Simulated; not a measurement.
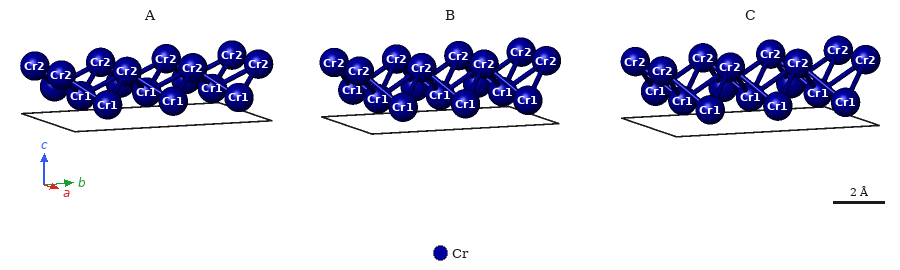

3 geometries from one relaxation of a free-standing layer of Cr (a generated structure, set up in P4/nmm) (coarse preliminary run), in shuffled order. A ball-and-stick model of the 2 × 3 repeat of the cell, outlined in the plane, without the vacuum, seen slightly off an axis.

These are results of DFT PBE, scalar-relativistic, plane waves, PAW, not measurements. Set-up: plane-wave cutoff 420 eV; k-point mesh 6 × 6 × 1; occupations gaussian; smearing width 0.1 eV; collinear spin; cell and atoms relaxed; force threshold 0.04 eV/Å; at most 70 steps.

Order the frames from highest to lowest energy.

Answer. C, B, A. They are steps 0, 2, 9, at +305 meV per atom, +36.4 meV per atom relative to the last. The largest moves relative to the cell and the layer's centre, 0.18 Å, are those of Cr1 and Cr2. Cr1 goes along the normal (+c). In the plane the drawn cell goes a 5.768 → 5.598 Å (−2.9 %), b 8.652 → 8.397 Å (−2.9 %). Some distances before and after: Cr1–Cr2 2.498 → 2.254 Å. Among the angles between lasting bonds that change: Cr2–Cr1–Cr2 109.5° → 122.8°, Cr2–Cr1–Cr2 70.5° → 76.7°. Over 6 accepted moves (9 points after the start) the energy falls by 305 meV per atom. Largest force component: 1.9 eV/Å at the start, 0.02 eV/Å at the end. The line search rejected the trial steps at points 5, 6 of the run, counted from 0. At 1 point the geometry stayed and the basis and grid were re-selected for the new cell (energy shift of 0.4 meV per atom at most each time). The program noted that the starting moments weren't kept, and that it reset the height of the cell. The run may lie on a higher electronic state than the lowest, so the end point isn't shown to be the ground-state structure.

The PBE cell relaxation behind this (2 atoms in its input) took 2.1 min (wall time) on one thread of Intel Xeon at 2.7 GHz, with a peak memory of 0.5 GiB. The command was `dft run input.yaml --threads 1 --pin off --max-ram 2560MiB --backend cpu --events-out ev --progress --plain --runs-dir out`. The host was shared, so the time is rough. The program was a development build.
